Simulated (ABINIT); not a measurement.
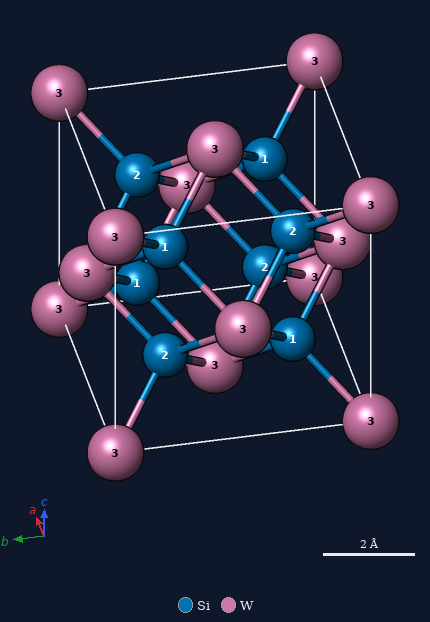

Fig. 1: The starting structure (ball-and-stick view of the cell 4 times as large as that of the calculation, set on its symmetry axes, seen at an oblique angle; atoms are numbered from 1 in the order of the input).

## WSi2: geometry relaxation (part 1 of 3)

The run: geometry relaxation of WSi2 (3 atoms in the cell). Method and program: Kohn-Sham DFT of a periodic cell, PBE, JTH PAW PBE v2.0, no spin polarisation (ABINIT 10.8.3).

The structure was made by swapping elements on the sites of another compound; it need not be a known phase.

## The input
```
# Pseudopotentials
pp_dirpath "./"
pseudos "Si.GGA_PBE-JTH.xml, W.GGA_PBE-JTH.xml"

# Structure
acell 3*1.0 Angstrom
rprim
     0.0000000000     2.8741980800     2.8741980800
     2.8741980800     0.0000000000     2.8741980800
     2.8741980800     2.8741980800     0.0000000000
ntypat 2
znucl 14 74
natom 3
typat 1 1 2
xred
     0.2500000000     0.2500000000     0.2500000000
     0.7500000000     0.7500000000     0.7500000000
     0.0000000000     0.0000000000     0.0000000000
chkprim 0
chksymtnons 0
tolsym 1.0e-6

# Plane-wave basis
ecut 408.170794 eV
pawecutdg 30.0

# k points
kptopt 1
ngkpt 8 8 8
nshiftk 1
shiftk 0.0 0.0 0.0

# Exchange and correlation
ixc 11

# Bands and occupations
nband 15
occopt 3
tsmear 0.05 eV

# SCF cycle
nstep 100
tolvrs 1.0e-9

# Output
iomode 3
prtwf 0
prtden 0
prteig 0
prtebands 0
enunit 2

# Relaxation
ionmov 2
ntime 60
tolmxf 0.0002
optcell 2
dilatmx 1.15
ecutsm 0.5
chkdilatmx 0
```

Hardware: 1 thread of Arm Neoverse V2, 24 GiB of memory available, shared host.

Launched with:
```bash
abinit run.abi > log 2>&1
```

## The program's output
```
.Version 10.8.3 of ABINIT
 Symmetries : space group Fm -3 m (#225); Bravais cF (face-center cubic)
================================================================================
 Values of the parameters that define the memory need of the present run
     intxc =       0    ionmov =       2      iscf =      17    lmnmax =      18
     lnmax =       6     mgfft =      32  mpssoang =       3    mqgrid =    3001
     natom =       3  nloc_mem =       2    nspden =       1   nspinor =       1
    nsppol =       1      nsym =      48    n1xccc =       1    ntypat =       2
    occopt =       3   xclevel =       2
       mpw =        1366          nfft =       32768          nkpt =          29
 PAW method is used; the additional fine FFT grid is defined by:
   mgfftf=        45    nfftf =     91125
================================================================================
================================================================================

--------------------------------------------------------------------------------
------------- Echo of variables that govern the present computation ------------
--------------------------------------------------------------------------------
 -outvars: echo values of preprocessed input variables --------
            acell      1.8897261259E+00  1.8897261259E+00  1.8897261259E+00 Bohr
              amu      2.80855000E+01  1.83850000E+02
       chkdilatmx           0
          chkprim           0
      chksymtnons           0
          dilatmx      1.15000000E+00
             ecut      1.50000000E+01 Hartree
           ecutsm      5.00000000E-01 Hartree
           enunit           2
           ionmov           2
              ixc          11
         kptrlatt        8    0    0      0    8    0      0    0    8
          kptrlen      6.14498104E+01
            natom           3
            nband          15
            ngfft          32      32      32
          ngfftdg          45      45      45
             nkpt          29
            nstep         100
             nsym          48
            ntime          60
           ntypat           2
           occopt           3
          optcell           2
        pawecutdg      3.00000000E+01 Hartree
         pawxcdev           0
           prtden           0
        prtebands           0
           prteig           0
            prtwf           0
            rprim      0.0000000000E+00  2.8741980800E+00  2.8741980800E+00
                       2.8741980800E+00  0.0000000000E+00  2.8741980800E+00
                       2.8741980800E+00  2.8741980800E+00  0.0000000000E+00
          spgroup         225
           tolmxf      2.00000000E-04
           tolsym      1.00000000E-06
           tolvrs      1.00000000E-09
           tsmear      1.83746611E-03 Hartree
            typat      1  1  2
           useylm           1
           xangst      1.4370990400E+00  1.4370990400E+00  1.4370990400E+00
                       4.3112971200E+00  4.3112971200E+00  4.3112971200E+00
                       0.0000000000E+00  0.0000000000E+00  0.0000000000E+00
            xcart      2.7157236014E+00  2.7157236014E+00  2.7157236014E+00
                       8.1471708042E+00  8.1471708042E+00  8.1471708042E+00
                       0.0000000000E+00  0.0000000000E+00  0.0000000000E+00
             xred      2.5000000000E-01  2.5000000000E-01  2.5000000000E-01
                       7.5000000000E-01  7.5000000000E-01  7.5000000000E-01
                       0.0000000000E+00  0.0000000000E+00  0.0000000000E+00
            znucl       14.00000   74.00000

================================================================================

 chkinp: Checking input parameters for consistency.

================================================================================
== DATASET  1 ==================================================================

--- !DatasetInfo
iteration_state: {dtset: 1, }
dimensions: {natom: 3, nkpt: 29, mband: 15, nsppol: 1, nspinor: 1, nspden: 1, mpw: 1366, }
cutoff_energies: {ecut:  15.0, pawecutdg:  30.0, }
electrons: {nelect:   2.20000000E+01, charge:   0.00000000E+00, occopt:   3.00000000E+00, tsmear:   1.83746611E-03, }
meta: {optdriver: 0, ionmov: 2, optcell: 2, iscf: 17, paral_kgb: 0, }
...

 Exchange-correlation functional for the present dataset will be:
  GGA: Perdew-Burke-Ernzerhof functional - ixc=11
  J.P.Perdew, K.Burke, M.Ernzerhof, PRL 77, 3865 (1996)

 Real(R)+Recip(G) space primitive vectors, cartesian coordinates (Bohr,Bohr^-1):
 R(1)=  0.0000000  5.4314472  5.4314472  G(1)= -0.0920565  0.0920565  0.0920565
 R(2)=  5.4314472  0.0000000  5.4314472  G(2)=  0.0920565 -0.0920565  0.0920565
 R(3)=  5.4314472  5.4314472  0.0000000  G(3)=  0.0920565  0.0920565 -0.0920565
 Unit cell volume ucvol=  3.2046211E+02 bohr^3
 Angles (23,13,12)=  6.00000000E+01  6.00000000E+01  6.00000000E+01 degrees

 Coarse grid specifications (used for wave-functions):

 getcut: wavevector=  0.0000  0.0000  0.0000  ngfft=  32  32  32
         ecut(hartree)=     19.838   => boxcut(ratio)=   2.07783

 Fine grid specifications (used for densities):

 getcut: wavevector=  0.0000  0.0000  0.0000  ngfft=  45  45  45
         ecut(hartree)=     39.675   => boxcut(ratio)=   2.02022

--- Pseudopotential description ------------------------------------------------
- pspini: atom type   1  psp file is ./Si.GGA_PBE-JTH.xml
 Pseudopotential format is: paw10
 basis_size (lnmax)=  4 (lmn_size=  8), orbitals=   0   0   1   1
 Spheres core radius: rc_sph= 1.90944987
 Shapefunction is BESSEL type: shapef(r,l)=aa(1,l)*jl(q(1,l)*r)+aa(2,l)*jl(q(2,l)*r)
 Radius for shape functions =  1.60149249
 Compensation charge density is not taken into account in XC energy/potential

- pspini: atom type   2  psp file is ./W.GGA_PBE-JTH.xml
 Pseudopotential format is: paw10
 basis_size (lnmax)=  6 (lmn_size= 18), orbitals=   0   0   1   1   2   2
 Spheres core radius: rc_sph= 2.41188978
 Shapefunction is BESSEL type: shapef(r,l)=aa(1,l)*jl(q(1,l)*r)+aa(2,l)*jl(q(2,l)*r)
 Radius for shape functions =  2.10354610
 Compensation charge density is not taken into account in XC energy/potential

   1.24381609E+03                                ecore*ucvol(ha*bohr**3)
--------------------------------------------------------------------------------

================================================================================

=== [ionmov= 2] Broyden-Fletcher-Goldfarb-Shanno method (forces)
================================================================================

--- Iteration: ( 1/60) Internal Cycle: (1/1)
--------------------------------------------------------------------------------

---SELF-CONSISTENT-FIELD CONVERGENCE--------------------------------------------

--- !BeginCycle
iteration_state: {dtset: 1, itime: 1, icycle: 1, }
solver: {iscf: 17, nstep: 100, nline: 4, wfoptalg: 10, }
tolerances: {tolvrs: 1.00E-09, }
...

     iter   Etot(hartree)      deltaE(h)  residm     nres2
 ETOT  1  -74.871995929431    -7.487E+01 6.736E+00 6.330E+00
 ETOT  2  -76.956174692645    -2.084E+00 3.729E-02 5.825E+00
 ETOT  3  -76.946127705266     1.005E-02 2.570E-02 1.695E+00
 ETOT  4  -76.942702158176     3.426E-03 3.892E-03 5.046E-01
 ETOT  5  -76.941810973683     8.912E-04 3.215E-03 8.746E-03
 ETOT  6  -76.942398109600    -5.871E-04 5.451E-04 6.920E-03
 ETOT  7  -76.942542000736    -1.439E-04 5.256E-04 8.292E-04
 ETOT  8  -76.942585385343    -4.338E-05 2.340E-04 8.368E-04
 ETOT  9  -76.942605148172    -1.976E-05 1.850E-04 1.201E-05
 ETOT 10  -76.942616029420    -1.088E-05 6.281E-05 1.693E-05
 ETOT 11  -76.942621052936    -5.024E-06 1.191E-04 3.484E-06
 ETOT 12  -76.942623734043    -2.681E-06 3.242E-05 1.611E-06
 ETOT 13  -76.942625255754    -1.522E-06 7.302E-05 1.519E-07
 ETOT 14  -76.942626162896    -9.071E-07 1.929E-05 6.021E-07
 ETOT 15  -76.942626717632    -5.547E-07 4.312E-05 1.158E-07
 ETOT 16  -76.942627062713    -3.451E-07 1.117E-05 3.210E-07
 ETOT 17  -76.942627280778    -2.181E-07 2.491E-05 1.145E-07
 ETOT 18  -76.942627419610    -1.388E-07 6.357E-06 1.529E-07
 ETOT 19  -76.942627508533    -8.892E-08 1.420E-05 1.779E-09
 ETOT 20  -76.942627566129    -5.760E-08 3.587E-06 6.119E-08
 ETOT 21  -76.942627603610    -3.748E-08 8.041E-06 8.331E-10

 At SCF step   21       nres2   =  8.33E-10 < tolvrs=  1.00E-09 =>converged.

 Cartesian components of stress tensor (hartree/bohr^3)
  sigma(1 1)= -4.02802023E-04  sigma(3 2)=  0.00000000E+00
  sigma(2 2)= -4.02802023E-04  sigma(3 1)=  0.00000000E+00
  sigma(3 3)= -4.02802023E-04  sigma(2 1)=  0.00000000E+00

--- !ResultsGS
iteration_state: {dtset: 1, itime: 1, icycle: 1, }
comment   : Summary of ground state results
lattice_vectors:
- [  0.0000000,   5.4314472,   5.4314472, ]
- [  5.4314472,   0.0000000,   5.4314472, ]
- [  5.4314472,   5.4314472,   0.0000000, ]
lattice_lengths: [   7.68123,    7.68123,    7.68123, ]
lattice_angles: [ 60.000,  60.000,  60.000, ] # degrees, (23, 13, 12)
lattice_volume:   3.2046211E+02
convergence: {deltae: -3.748E-08, res2:  8.331E-10, residm:  8.041E-06, diffor: null, }
etotal    :  -7.69426276E+01
entropy   :   0.00000000E+00
fermie    :   3.07378589E-01
cartesian_stress_tensor: # hartree/bohr^3
- [ -4.02802023E-04,   0.00000000E+00,   0.00000000E+00, ]
- [  0.00000000E+00,  -4.02802023E-04,   0.00000000E+00, ]
- [  0.00000000E+00,   0.00000000E+00,  -4.02802023E-04, ]
pressure_GPa:   1.1851E+01
xred      :
- [  2.5000E-01,   2.5000E-01,   2.5000E-01, Si]
- [  7.5000E-01,   7.5000E-01,   7.5000E-01, Si]
- [  0.0000E+00,   0.0000E+00,   0.0000E+00,  W]
cartesian_forces: # hartree/bohr
- [ -8.26251618E-30,   4.13125809E-30,   0.00000000E+00, ]
- [ -2.06562904E-30,  -2.06562904E-30,   6.19688713E-30, ]
- [  1.03281452E-29,  -2.06562904E-30,  -6.19688713E-30, ]
force_length_stats: {min:   6.85091650E-30, max:   1.22204262E-29, mean:   9.43637222E-30, }
...

 Integrated electronic density in atomic spheres:
 ------------------------------------------------
 Atom  Sphere_radius  Integrated_density
    1        1.90945          1.54317298
    2        1.90945          1.54317298
    3        2.41189         12.05660263

---OUTPUT-----------------------------------------------------------------------

 Cartesian coordinates (xcart) [bohr]
  2.71572360140499E+00  2.71572360140499E+00  2.71572360140499E+00
  8.14717080421498E+00  8.14717080421498E+00  8.14717080421498E+00
  0.00000000000000E+00  0.00000000000000E+00  0.00000000000000E+00
 Reduced coordinates (xred)
  2.50000000000000E-01  2.50000000000000E-01  2.50000000000000E-01
  7.50000000000000E-01  7.50000000000000E-01  7.50000000000000E-01
  0.00000000000000E+00  0.00000000000000E+00  0.00000000000000E+00
 Cartesian forces (fcart) [Ha/bohr]; max,rms= 1.03281E-29 5.59375E-30 (free atoms)
 -8.26251617850375E-30  4.13125808925188E-30  0.00000000000000E+00
 -2.06562904462594E-30 -2.06562904462594E-30  6.19688713387781E-30
  1.03281452231297E-29 -2.06562904462594E-30 -6.19688713387781E-30
 Gradient of E wrt nuclear positions in reduced coordinates (gred)
 -2.24387101929532E-29  4.48774203859065E-29  2.24387101929532E-29
 -2.24387101929532E-29 -2.24387101929532E-29  2.24387101929532E-29
  4.48774203859064E-29 -2.24387101929532E-29 -4.48774203859065E-29
 Scale of Primitive Cell (acell) [bohr]
  1.88972612590778E+00  1.88972612590778E+00  1.88972612590778E+00
 Real space primitive translations (rprimd) [bohr]
  0.00000000000000E+00  5.43144720280999E+00  5.43144720280999E+00
  5.43144720280999E+00  0.00000000000000E+00  5.43144720280999E+00
  5.43144720280999E+00  5.43144720280999E+00  0.00000000000000E+00
 Unitary Cell Volume (ucvol) [Bohr^3]=  3.20462106022276E+02
 Angles (23,13,12)= [degrees]
  6.00000000000000E+01  6.00000000000000E+01  6.00000000000000E+01
 Lengths [Bohr]
  7.68122629752729E+00  7.68122629752729E+00  7.68122629752729E+00
 Stress tensor in cartesian coordinates (strten) [Ha/bohr^3]
 -4.02802022999601E-04  0.00000000000000E+00  0.00000000000000E+00
  0.00000000000000E+00 -4.02802022999605E-04  0.00000000000000E+00
  0.00000000000000E+00  0.00000000000000E+00 -4.02802022999598E-04
 Total energy (etotal) [Ha]= -7.69426276036101E+01

--- Iteration: ( 2/60) Internal Cycle: (1/1)
--------------------------------------------------------------------------------

---SELF-CONSISTENT-FIELD CONVERGENCE--------------------------------------------

--- !BeginCycle
iteration_state: {dtset: 1, itime: 2, icycle: 1, }
solver: {iscf: 17, nstep: 100, nline: 4, wfoptalg: 10, }
tolerances: {tolvrs: 1.00E-09, }
...

     iter   Etot(hartree)      deltaE(h)  residm     nres2
 ETOT  1  -76.993754854491    -7.699E+01 4.418E-03 1.206E+01
 ETOT  2  -76.961058967983     3.270E-02 3.015E-04 5.495E+00
 ETOT  3  -76.945619076958     1.544E-02 1.232E-03 4.685E-02
 ETOT  4  -76.946076080549    -4.570E-04 3.980E-05 6.126E-03
 ETOT  5  -76.946097336539    -2.126E-05 2.506E-05 2.899E-04
 ETOT  6  -76.946102691150    -5.355E-06 4.846E-06 5.228E-05
 ETOT  7  -76.946103923289    -1.232E-06 1.837E-06 4.044E-06
 ETOT  8  -76.946103998271    -7.498E-08 8.026E-07 9.805E-07
 ETOT  9  -76.946104031794    -3.352E-08 5.199E-07 4.192E-08
 ETOT 10  -76.946104043735    -1.194E-08 2.540E-07 3.777E-08
 ETOT 11  -76.946104048585    -4.850E-09 2.008E-07 1.131E-08
 ETOT 12  -76.946104051062    -2.477E-09 1.119E-07 6.605E-10

 At SCF step   12       nres2   =  6.61E-10 < tolvrs=  1.00E-09 =>converged.

 Cartesian components of stress tensor (hartree/bohr^3)
  sigma(1 1)= -1.94259707E-04  sigma(3 2)=  0.00000000E+00
  sigma(2 2)= -1.94259707E-04  sigma(3 1)=  0.00000000E+00
  sigma(3 3)= -1.94259707E-04  sigma(2 1)=  0.00000000E+00

--- !ResultsGS
iteration_state: {dtset: 1, itime: 2, icycle: 1, }
comment   : Summary of ground state results
lattice_vectors:
- [  0.0000000,   5.4970811,   5.4970811, ]
- [  5.4970811,   0.0000000,   5.4970811, ]
- [  5.4970811,   5.4970811,   0.0000000, ]
lattice_lengths: [   7.77405,    7.77405,    7.77405, ]
lattice_angles: [ 60.000,  60.000,  60.000, ] # degrees, (23, 13, 12)
lattice_volume:   3.3222051E+02
convergence: {deltae: -2.477E-09, res2:  6.605E-10, residm:  1.119E-07, diffor: null, }
etotal    :  -7.69461041E+01
entropy   :   0.00000000E+00
fermie    :   2.92132556E-01
cartesian_stress_tensor: # hartree/bohr^3
- [ -1.94259707E-04,   0.00000000E+00,   0.00000000E+00, ]
- [  0.00000000E+00,  -1.94259707E-04,   0.00000000E+00, ]
- [  0.00000000E+00,   0.00000000E+00,  -1.94259707E-04, ]
pressure_GPa:   5.7153E+00
xred      :
- [  2.5000E-01,   2.5000E-01,   2.5000E-01, Si]
- [  7.5000E-01,   7.5000E-01,   7.5000E-01, Si]
- [ -1.7114E-30,   5.7046E-31,   1.3311E-30,  W]
cartesian_forces: # hartree/bohr
- [  1.46949544E-28,  -4.89831813E-29,  -4.89831813E-29, ]
- [ -1.46949544E-28,   4.89831813E-29,   4.89831813E-29, ]
- [ -0.00000000E+00,  -0.00000000E+00,  -0.00000000E+00, ]
force_length_stats: {min:   0.00000000E+00, max:   1.62458834E-28, mean:   1.08305889E-28, }
...

 Integrated electronic density in atomic spheres:
 ------------------------------------------------
 Atom  Sphere_radius  Integrated_density
    1        1.90945          1.52243150
    2        1.90945          1.52243150
    3        2.41189         11.94086624

---OUTPUT-----------------------------------------------------------------------
```

Timing: the PBE cell relaxation behind this (3 atoms in its input) took 87 s of wall time on one thread of Arm Neoverse V2. The machine was shared with other jobs, which can slow a run.
